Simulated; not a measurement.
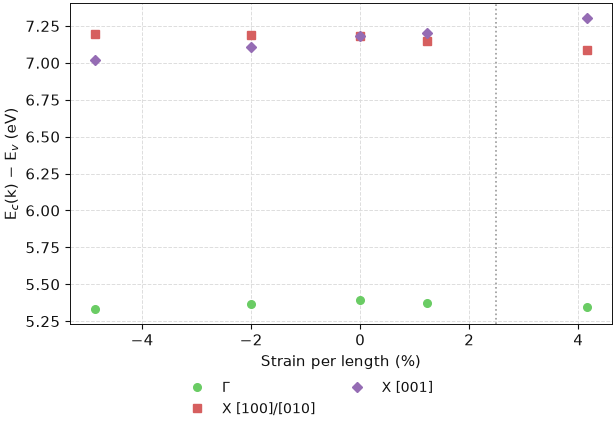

Lowest conduction level at each named k point, counted from the valence-band top at L. One run is left out (dotted line).

System: zincblende KBr, space group F-43m, 2 atoms in the primitive cell, relaxed with r2SCAN; unstrained, cubic a = 7.377 Å. The cell is strained biaxially in the xy plane; the length along z is relaxed again with r2SCAN. Points keep the names of the unstrained cell; those that the strain makes unlike carry their directions on the cubic axes x, y, z. Level of theory: HSE06, built-in PAW set, no spin polarisation, no spin-orbit coupling, 4×4×4 k mesh, 420 eV cutoff, fixed occupations.

```csv
strain,Γ (eV),X [100]/[010] (eV),X [001] (eV)
−4.87 %,5.33,7.20,7.02
−2 %,5.37,7.19,7.11
0 %,5.39,7.18,7.18
+1.22 %,5.37,7.15,7.20
+4.16 %,5.34,7.09,7.30
```

Question: What does the missing run, at +2.5 %, give?

Answer: Fits through the other points give 5.37 eV at Γ (a parabola), 7.13 eV at X [100]/[010] (a parabola) and 7.25 eV at X [001] (a straight line). The run itself gives 5.36, 7.12 and 7.24 eV, within 0.01 eV of the estimates.

Question: How does the strain split the X points of the conduction band?

Answer: Unstrained, the X points are equivalent. At −4.87 % the lowest conduction level is 7.02 eV at X [001] and 7.19 eV at X [100]/[010] above the valence top, a splitting of 0.17 eV, which isn't proportional to the strain.

Spin-orbit coupling is left out, which matters for Br. The PAW data sets were made with another functional. The usual form of KBr is rocksalt.

Cost: 6 timed runs behind this (HSE06 single point; inputs of 2 atoms) took 12 to 59 s of wall time each (median 38 s), on 4 threads of Intel Xeon at 2.5 GHz (Skylake/Cascade Lake), where recorded. Launch command of the longest: `dft run input.yaml --threads 4 --pin off --max-ram 4608MiB --backend cpu --events-out ev --progress --plain --runs-dir out`. Some hosts were shared, so the times are rough. The program was a development build.
